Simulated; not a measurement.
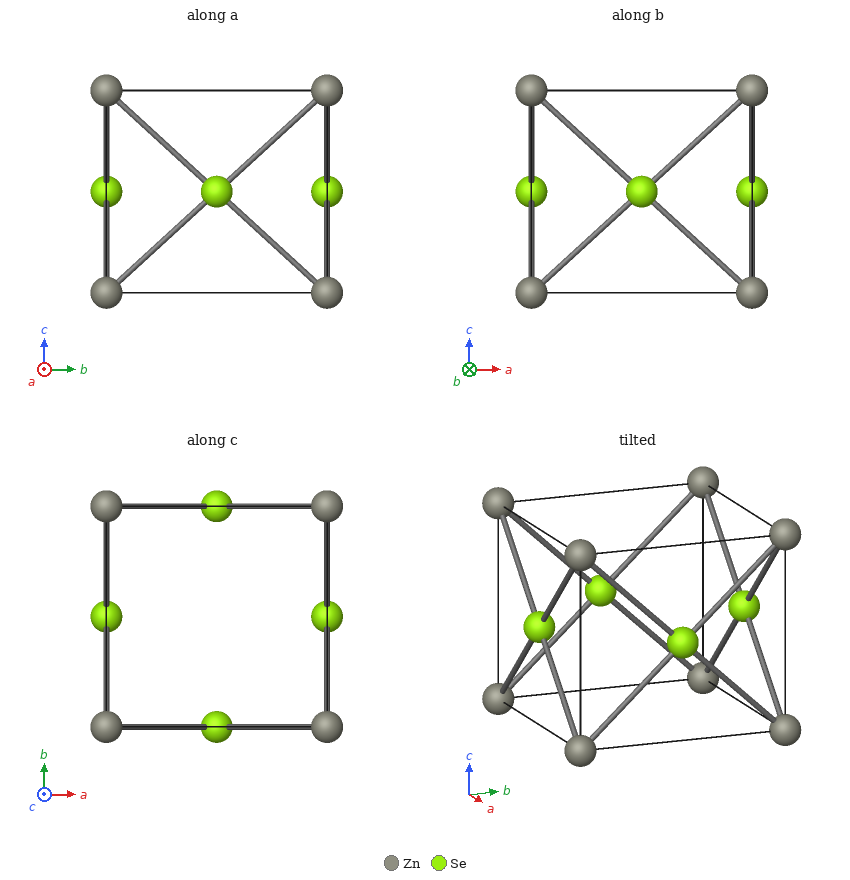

View along the a axis, along the b axis, along the c axis and slightly off an axis, drawn as a ball-and-stick model. Lines trace the edges of the conventional unit cell.

Lattice parameters: a = 4.156 Å, b = 4.156 Å, c = 3.809 Å, α = 90.00°, β = 90.00°, γ = 90.00°. Put a along x and b in the xy plane.

### Write down what is shown as a POSCAR file.

```
Zn Se
1.0
     4.156    0.000    0.000
     0.000    4.156    0.000
     0.000    0.000    3.809
Zn Se
1 2
Direct
  0.0000 0.0000 0.0000
  0.0000 0.5000 0.5000
  0.5000 0.0000 0.5000
```

The structure was taken from a random cell made by a generator, so it need not be a real form of the compound. What is shown is the relaxed result from DFT PBE, scalar-relativistic, plane waves, PAW.

The PBE cell relaxation behind this (3 atoms in its input) took 48 s (wall time) on one thread of Intel Xeon 6975P-C (Granite Rapids), with a peak memory of 0.58 GiB. The host was shared, and the program was a development build.
